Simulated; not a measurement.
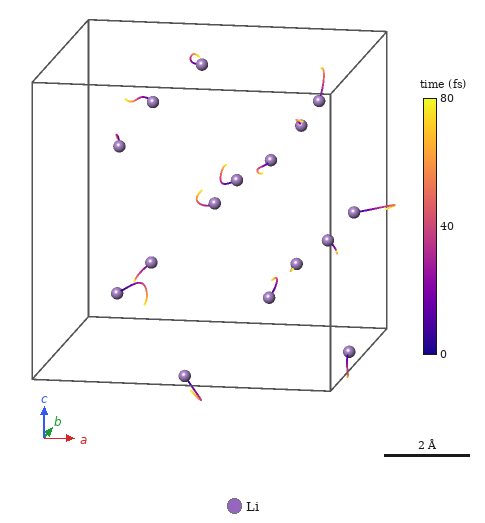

First-principles dynamics of a 16-atom cell of Li, 80 fs long. It starts from the last geometry of an earlier run, with fresh velocities. Lines trace each atom's path, coloured by time; spheres stand at the starting positions. Seen slightly off an axis in the simulation cell.

Theory: DFT r2SCAN, scalar-relativistic, plane waves, PAW. Set-up: plane-wave cutoff 500 eV; k-point mesh 2 × 2 × 2; Fermi-Dirac smearing 0.11 eV; low-accuracy preset; volume 1.1 times that of the reference cell; constant energy (NVE); velocities drawn for 780 K; time step 1 fs.

**How do the atoms move?**

Root-mean-square distances from the starting positions over the second half, with the common drift of all atoms taken out: Li 0.62 Å. The run lasts only 80 fs, too short to tell vibration from diffusion.

Limits of the set-up: the k-point mesh may be coarse for a cell with partly filled bands; the program's low-accuracy preset was used.

The r2SCAN dynamics run behind this (16 atoms in its input) needed 7.1 min (wall time) on one thread of Intel Xeon 6975P-C (Granite Rapids), with a peak memory of 0.72 GiB. The host was shared with other jobs. The program was a development build.
